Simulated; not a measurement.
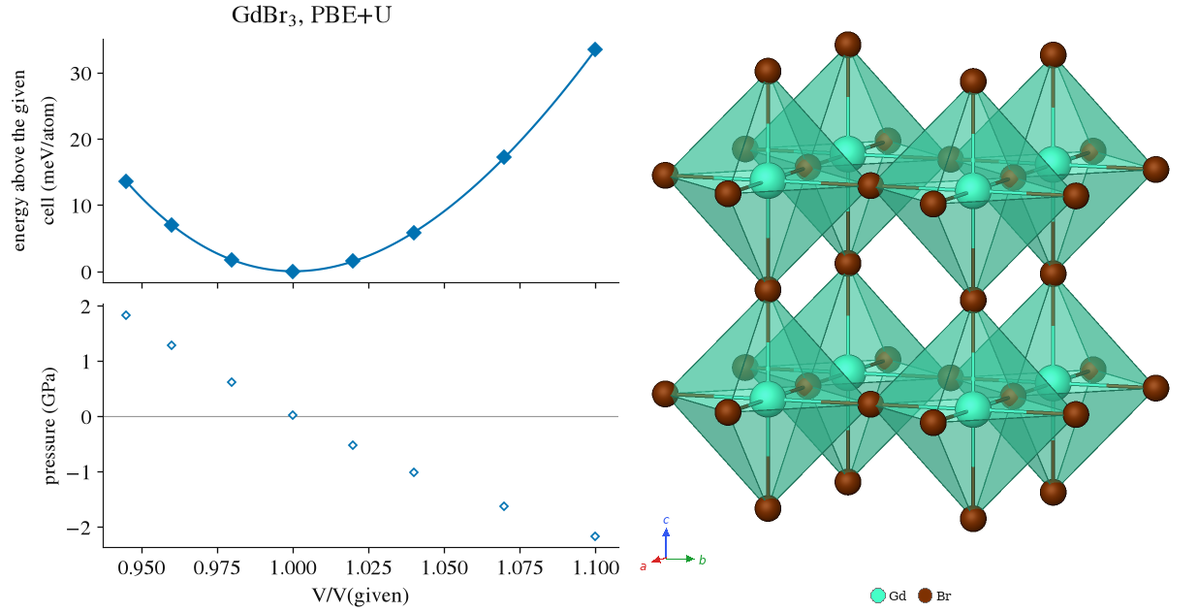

The figure shows the energy above the given cell and pressure against V/V(given) for GdBr₃, space group Pm-3m (No. 221) (cell built by us, not taken from a database). The conventional cell is drawn beside the plot.

Cell as given: a = 5.662 Å, b = 5.662 Å, c = 5.662 Å, α = 90.00°, β = 90.00°, γ = 90.00°; 4 atoms.

Computed with an electronic-structure code: plane-wave density functional theory, PAW datasets, Gaussian smearing 0.05 eV: equation of state, the given cell scaled in volume with shape and atoms relaxed at each volume (as far as symmetry leaves them free); third-order Birch-Murnaghan fit. Level: PBE+U, collinear spin. Hubbard U_eff: Gd 6 eV. The state reached is ferromagnetic.

- PAW set: soft_2
- wave cutoff: 420 eV
- k mesh: 4×4×4

V(given) is 45.37 Å³/atom.

Question: Give the fitted equation-of-state parameters.

Answer: A third-order Birch–Murnaghan fit gives V0 = 45.39 Å³/atom, B0 = 28.3 GPa and B′ = 4.5.

Question: Read off the course of the pressure.

Answer: It falls from 1.830 GPa at V/V(given) 0.945 to −2.172 GPa at 1.100, and changes sign near 1.000.

Caveats: another magnetic order tried lies slightly lower; not tested for a lower state; state of the open shells carried from another run; the potential is rough where the density is thin (voids or gaps).

Run times: 8 of the runs behind this (inputs of 4 atoms) needed 6.6 to 35 s of wall time each (median 7.5 s), on 2 threads of Arm Neoverse V2. Launch command: `dft run input.yaml --threads 2 --pin off --max-ram 2662MiB --backend cpu --events-out ev --progress --plain --runs-dir out`. The hosts were shared, and the program was a development build.
